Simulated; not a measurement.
Molecular dynamics of Ge$_{3}$Te$_{3}$As$_{8}$Se$_{12}$ (part 4 of 4)

Continued. System: Ge$_{3}$Te$_{3}$As$_{8}$Se$_{12}$ (disordered cell, 26 atoms in the cell). Method: DFT PBE+D3(BJ), scalar-relativistic, plane waves, PAW, no spin polarisation; cutoff 420 eV, 1×1×1 k-mesh, Fermi–Dirac smearing of 0.0655 eV. It belongs to a series of runs on one base structure; here: Langevin dynamics at 760 K from the last frame before.

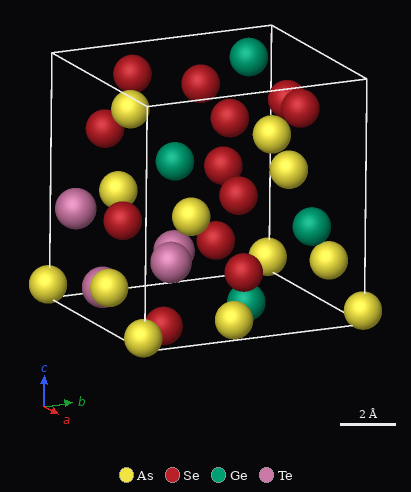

The geometry at step 38 of the log (spheres-only view of the cell of the calculation, seen slightly off an axis).

### Results in brief

- outcome: finished
- mean temperature over the second half: 1039 K
- trajectory: 38 steps, 114 fs
- ensemble: nvt_langevin
- temperature in the input: 760.0 K
- time step: 3.0 fs
- electrons treated: 402
- potential energy (free energy of the electrons) (last step): −138306.1341 eV
- Fermi energy (last step): 7.463 eV
- pressure (without the kinetic term) (last step): −1.27 GPa
- largest force (length of the vector) (last step): 1.780 eV/Å
- hardware: 2 threads of Intel Xeon (Granite Rapids), 64 GiB of memory available, shared host
- wall time: 4 min (CPU time 7.6 min)
- peak memory: 1.4 GiB

### Notes

The k-point mesh is coarse (a preliminary or cheap run), so energies and forces are approximate. Notes on the run: the SCF threshold is loose for the printed forces; the SCF threshold is looser than advised for the printed stress. So short a trajectory is not equilibrated. The logged temperature at the start can lie below the typed one, since it is counted over all degrees of freedom. The mean temperature stays far from the 760 K of the thermostat over the second half: the run isn't equilibrated.
